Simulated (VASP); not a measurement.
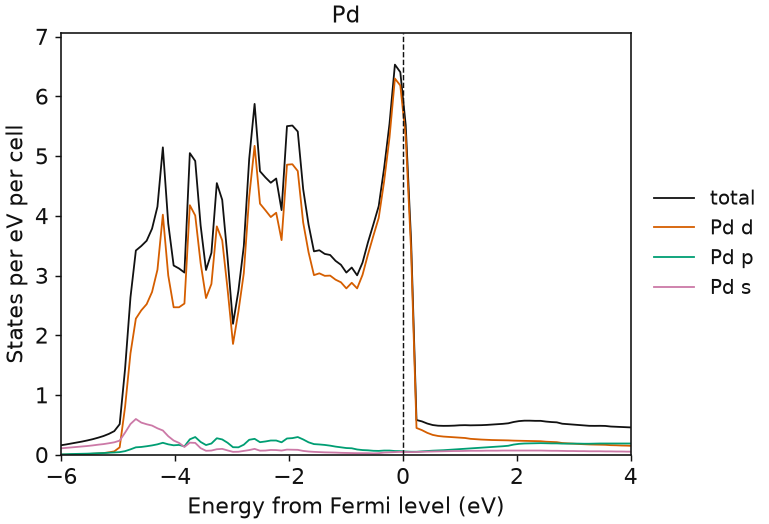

Density of states. Energies are counted from the Fermi level. The partial curves are projected inside the PAW spheres; the rest of the total lies in parts that aren't drawn and between the spheres.

The material is hcp Pd, space group P6_3/mmc, 2 atoms in the cell; a = 2.774 Å, c = 4.626 Å (hexagonal axes).

VASP; PBE, VASP PAW PBE potentials, release 64 (Pd), no spin polarisation, no spin-orbit coupling, 15×15×8 k mesh in the self-consistent step, 520 eV cutoff, Fermi-Dirac smearing of 0.08 eV.

Metal or insulator, and how many states lie at the Fermi level?

It is a metal. The density of states is about 5.8 per eV and cell at the Fermi level (mean within 0.1 eV) and changes fast nearby: within 0.3 eV it runs from 0.57 to 6.5 per eV and cell.

The density of states was taken on a 23×23×12 mesh with the tetrahedron method. With so many states at the Fermi level a magnetic or distorted state may lie lower. This isn't the form of Pd at room conditions, which is fcc.

The VASP run behind this (2 atoms in its input) took 86 s on one MPI rank of Intel Xeon Platinum 8488C (Sapphire Rapids). Command: `mpirun -np 1 vasp_std > vasp.out`. The host was shared with other jobs, which can slow a run.
